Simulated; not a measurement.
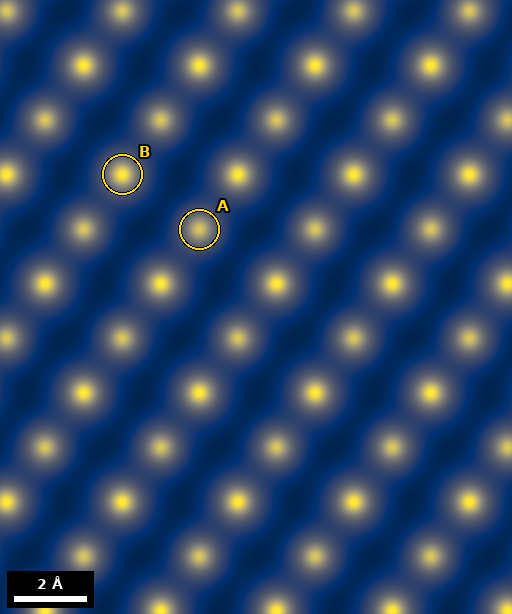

Map of the projected electrostatic potential of ScS (Fm-3m, No. 225) along [110]. Computed as the sum of neutral-atom potentials (tabulated electron scattering factors, B = 0.8 Å²) projected along the beam and smoothed by 0.25 Å; brighter is more positive. The display is stretched by a gamma of 0.7; percentages refer to the linear signal. Structure used: the input geometry of a calculation.

Space group Fm-3m (No. 225). a = 5.183 Å, b = 5.183 Å, c = 5.183 Å, α = 90.00°, β = 90.00°, γ = 90.00°
```csv
atom,site,symmetry,x,y,z
Sc,4b,m-3m,0.5000,0.0000,0.0000
S,4a,m-3m,0.0000,0.0000,0.0000
```

Q: Which atoms make up the marked columns?

A: S (1 S per 3.67 Å along the beam; about 75 % of the brightest peak). B: Sc (1 Sc per 3.67 Å along the beam; the brightest kind). Brightness is counted from the darkest point of the image.

Time and hardware: the PBEsol single point behind this (2 atoms in its input) took 0.98 s on 4 threads (processor not recorded). The program was a development build.
